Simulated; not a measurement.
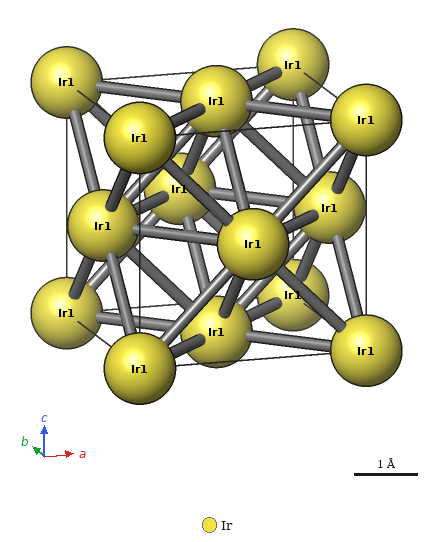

Figure 1. The structure as given in the input (ball-and-stick view of the cell 4 times as large as that of the calculation, set on its symmetry axes, seen slightly off an axis; atoms are numbered from 1 in the order of the input). An atom can appear more than once, as a periodic image.

**Two runs on Ir**

System: Ir (Fm-3m, 1 atom in the cell).
Method of run A: DFT, PBEsol, all-electron PAW with datasets made for the crystal, scalar-relativistic, no spin polarisation.

Text and figures count atoms from 1; the logs count them from 0 in places.

**Input, run A**
```yaml
crystal:
  lattice:
    - [0.0, 1.9158328124, 1.9158328124]
    - [1.9158328124, 0.0, 1.9158328124]
    - [1.9158328124, 1.9158328124, 0.0]
  atoms:
    - { symbol: Ir, position: [0.0, 0.0, 0.0] }
kpoints:
  mp_grid: { grid: [19, 19, 19] }
scf:
  occupations: { method: fermi_dirac, width: 0.1 }
hamiltonian:
  xc: pbesol
  pseudopotentials: { kind: all_electron, datasets: crystal }
output:
  forces: true
  stress: true
  eigenvalues: true
```

Launched with:
```bash
dft run input.yaml --threads 1 --pin off --max-ram 2048MiB --backend cpu --events-out ev --progress --plain --runs-dir out
```

Hardware: 1 thread of Arm Neoverse V1, 24 GiB of memory available, shared host.

**Output, shortened to warnings, some set-up lines, iterations and results (run A)**
```
Basis set: ecut = 300 eV, 169 PW (Γ), exchange–correlation on 32×32×32 points (8 copies of the dense FFT grid, shifted against one another)
Symmetry: 48 space group operations
k-points: 220 of 6859
Initial density: superposition of atomic densities (neutral atoms: chi_scale 0, normalization atom)
[...]
SCF iter   1: F=—  HF=-484890.368408 eV  |F-HF|=—  |Δ(HF+E_count)|=         —  Δρ=1.27e-1  dr2=2.21e0  ethr=1.23e-2  ⟨swp⟩=2.6  Hψ=15234  notcnv=0
SCF iter   2: F=—  HF=-484889.756382 eV  |F-HF|=—  |Δ(HF+E_count)|=   6.12e-1  Δρ=1.56e-2  dr2=1.50e-2  ethr=8.98e-5  ⟨swp⟩=2.1  Hψ=11434  notcnv=0
SCF iter   3: F=—  HF=-484889.738836 eV  |F-HF|=—  |Δ(HF+E_count)|=   1.75e-2  Δρ=6.39e-3  dr2=3.45e-3  ethr=8.81e-5  ⟨swp⟩=2.0  Hψ=4895  notcnv=0
SCF iter   4: F=—  HF=-484889.737039 eV  |F-HF|=—  |Δ(HF+E_count)|=   1.80e-3  Δρ=1.07e-3  dr2=1.27e-4  ethr=2.03e-5  ⟨swp⟩=2.0  Hψ=6238  notcnv=0
SCF iter   5: F=—  HF=-484889.737454 eV  |F-HF|=—  |Δ(HF+E_count)|=   4.15e-4  Δρ=1.81e-4  dr2=8.81e-7  ethr=7.49e-7  ⟨swp⟩=2.0  Hψ=6203  notcnv=0
SCF iter   6: F=—  HF=-484889.737419 eV  |F-HF|=—  |Δ(HF+E_count)|=   3.50e-5  Δρ=4.33e-5  dr2=8.30e-8  ethr=5.18e-9  ⟨swp⟩=2.0  Hψ=4884  notcnv=0
SCF iter   7: F=-484889.737419 eV  HF=-484889.737419 eV  |F-HF|=0.00e0  |Δ(HF+E_count)|=   9.02e-9  Δρ=1.20e-6  dr2=8.15e-11  ethr=4.88e-10  ⟨swp⟩=2.4  Hψ=4982  notcnv=0
SCF 1 converged in 7 iterations: F = -484889.737425 eV  dr2 = 8.15e-11
  Residual-converged pass: ⟨swp⟩=2.9  Hψ=5085  notcnv=0  max |occ|·‖R‖ = 3.7e-6 eV (tolerance 3.7e-6 eV)  dr2=7.27e-11  dr2_onsite=9.85e-11  max |Δocc| = 2.8e-8
SCF converged after 7 iterations
Free energy (F): -484889.737425 eV
Harris-Foulkes:  -484889.737425 eV  (|F-HF|=0.00e0)
Internal energy: -484889.703014 eV  (E = F + TS)
E sigma→0 (E₀):  -484889.720220 eV
Entropy (-TS):   -0.034411 eV (-34.411 meV/atom)
Past the cutoff: the bands carry plane waves up to 1.75 times it, of which those up to 1.5 times it add -0.000349 eV an atom, each by itself; the spheres take 0.000260 eV an atom off the energy for waves past 1.75 times it
By the cutoff:   a pressure is off by up to 0.007 GPa (1.2 times the spheres' own share and the shells' term, over an atom's volume, and 0.004 GPa: a bound that held against runs at twice the plane waves)
Past the cutoffs: a stress includes 0.0018 GPa for waves and charges beyond them, in addition to the slope of what the spheres take
In the spheres:  the bands' charges fall short by 2.9e-7 e at most (sound up to 1e-3)
Fermi energy:    32.040504 eV
--- Per-component energies (eV) ---
  E_band       = 22.999330
  E_kinetic    = 257.134487
  E_local      = -727.194458  (includes V_loc(G=0)·N_el)
  E_nonlocal   = 119.284778
  E_hartree    = 438.969346
  E_xc         = -90.481747
  E_vxc        = -116.585383  (∫ρ·V_xc dr)
  E_paw        = -487178.792146  (= ΣΔE_a)
  E_vpaw       = -5168.720106  (= ΣTr[D̂ρ^β])
  E_ewald      = -2489.764782
  E_smearing   = -0.034411  (= −TS)
  E_closure    = 4781.141507  (closes the sum)
  Σ components = -484889.737425   (vs F -484889.737425, Δ=0.00e0)
  The terms above E_closure are by the made datasets' own strengths, without shells solved beside the bands.
--- Forces (eV/Å), atoms counted from 1 ---
  atom   1  Ir    -0.00000000     0.00000000     0.00000000
  max |Σ_I F_I| component: 1.23e-31 eV/Å
--- Stress (GPa, compression-positive) ---
       -0.044504      -0.000000       0.000000
       -0.000000      -0.044504       0.000000
        0.000000       0.000000      -0.044504
  P = ⅓ Tr σ = -0.0445 GPa (-0.445 kbar)
```

For run B the input was changed thus:
```diff
+  max_iter: 75
+magnetization:
+  spin_polarized: true
+  initial_magnetization: 1
```

How does run B compare with run A?

The energy is the same within 0.01 meV per atom. With spin allowed, the absolute moment of the cell comes to 0.00 μB. The SCF takes 6 iterations against 7. On the same kind of shared host run B took about 4.8 times as long. The two runs start from different initial densities, which also moves the count.

**Output, shortened to warnings, some set-up lines, iterations and results (run B)**
```
WARN: the starting moments were not kept: the SCF closed with an absolute magnetisation of 6.2e-9 μB, where they sum to 1 μB in size (1 site). That is at most 0.1 of that sum. Measured as dr2_m measures the in/out step, that magnetisation stands 2.0e-17 eV from none, at or under the dr2_threshold of 3.1e-8 eV: it is no larger than a step whose dr2_m would equal this threshold. The system may hold …
Basis set: ecut = 300 eV, 169 PW (Γ), exchange–correlation on 32×32×32 points (8 copies of the dense FFT grid, shifted against one another)
Symmetry: 48 space group operations
k-points: 220 of 6859
Initial density: read from a saved state, or passed on in memory by an earlier SCF of this step, an earlier step, the calling program or the single point that the run made first
[...]
SCF iter   1: F=—  HF=-484889.734629 eV  |F-HF|=—  |Δ(HF+E_count)|=         —  Δρ=4.77e-3 (↑4.77e-3 ↓4.77e-3)  dr2=2.58e-3  dr2_m=2.80e-13  M=0.000 μB ∫|m|=0.000 μB  β_m=0.30 …
SCF iter   2: F=—  HF=-484889.735012 eV  |F-HF|=—  |Δ(HF+E_count)|=   3.83e-4  Δρ=3.17e-3 (↑3.17e-3 ↓3.17e-3)  dr2=7.60e-4  dr2_m=1.63e-13  M=0.000 μB ∫|m|=0.000 μB  β_m=0.64 …
SCF iter   3: F=—  HF=-484889.737602 eV  |F-HF|=—  |Δ(HF+E_count)|=   2.59e-3  Δρ=1.70e-4 (↑1.70e-4 ↓1.70e-4)  dr2=9.70e-6  dr2_m=5.27e-15  M=0.000 μB ∫|m|=0.000 μB  β_m=0.64 …
SCF iter   4: F=—  HF=-484889.737433 eV  |F-HF|=—  |Δ(HF+E_count)|=   1.69e-4  Δρ=1.34e-4 (↑1.34e-4 ↓1.34e-4)  dr2=8.31e-6  dr2_m=1.97e-15  M=0.000 μB ∫|m|=0.000 μB  β_m=0.69 …
SCF iter   5: F=—  HF=-484889.737421 eV  |F-HF|=—  |Δ(HF+E_count)|=   1.20e-5  Δρ=4.16e-5 (↑4.16e-5 ↓4.16e-5)  dr2=8.63e-7  dr2_m=5.33e-16  M=0.000 μB ∫|m|=0.000 μB  β_m=0.68 …
SCF iter   6: F=-484889.737419 eV  HF=-484889.737419 eV  |F-HF|=1.04e-8  |Δ(HF+E_count)|=   1.50e-6  Δρ=5.46e-6 (↑5.46e-6 ↓5.46e-6)  dr2=1.25e-8  dr2_m=1.82e-16  M=0.000 μB …
SCF 1 converged in 6 iterations: F = -484889.737425 eV  dr2 = 1.25e-8
  Residual-converged pass: ⟨swp⟩=2.2  Hψ=9586  notcnv=0  max |occ|·‖R‖ = 3.7e-6 eV (tolerance 3.7e-6 eV)  dr2=1.22e-8  dr2_m=1.82e-16  dr2_onsite=1.28e-8  max |Δocc| = 2.4e-9
WARN: the starting moments were not kept: the SCF closed with an absolute magnetisation of 6.2e-9 μB, where they sum to 1 μB in size (1 site). That is at most 0.1 of that sum. Measured as dr2_m measures the in/out step, that magnetisation stands 2.0e-17 eV from none, at or under the dr2_threshold …
SCF converged after 6 iterations
Magnetization: 0.0000 μB (8.5000 up, 8.5000 down)
Absolute magnetization: 0.0000 μB (∫|ρ↑−ρ↓|)
Spin contamination: -0.0099 ħ² per cell (⟨S²⟩ above its minimum at these occupations)
Per-site moments (μB) at R_I (Å): [(5.4711027270638106e-9, 1.117626157945881)]
Free energy (F): -484889.737425 eV
Harris-Foulkes:  -484889.737425 eV  (|F-HF|=1.04e-8)
Internal energy: -484889.703014 eV  (E = F + TS)
E sigma→0 (E₀):  -484889.720220 eV
Entropy (-TS):   -0.034411 eV (-34.411 meV/atom)
Past the cutoff: the bands carry plane waves up to 1.75 times it, of which those up to 1.5 times it add -0.000349 eV an atom, each by itself; the spheres take 0.000260 eV an atom off the energy for waves past 1.75 times it
[...]
```

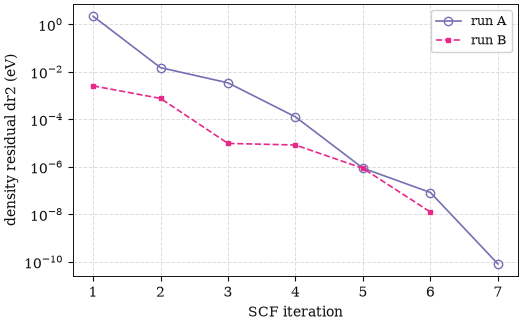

Figure 2. Convergence of the two runs: density residual dr2 against the SCF iteration. Run A takes 7 iterations in all, and run B takes 6.

**The two runs side by side**

```csv
quantity,run A,run B
outcome,converged,converged
free energy per atom (eV),−484889.7374,−484889.7374
"energy per atom, smearing taken to zero (eV)",−484889.7202,−484889.7202
pressure (GPa),−0.04,−0.04
largest force (eV/Å),0.000,0.000
SCF iterations,7,6
irreducible k-points,220,220
plane waves at Γ,169,169
net moment of the cell (μB),–,0.00
absolute moment of the cell (μB),–,0.00
wall time (shared host),11 s,54 s
```

For run A: Spin–orbit coupling is left out, which matters for Ir. For run B: The input was spoiled on purpose: a spin that needn't suit the system (`magnetization`). It hardly changed the energy here: the run converged to that of the sound run within 1 meV per atom. Warnings: starting moments were lost or changed.
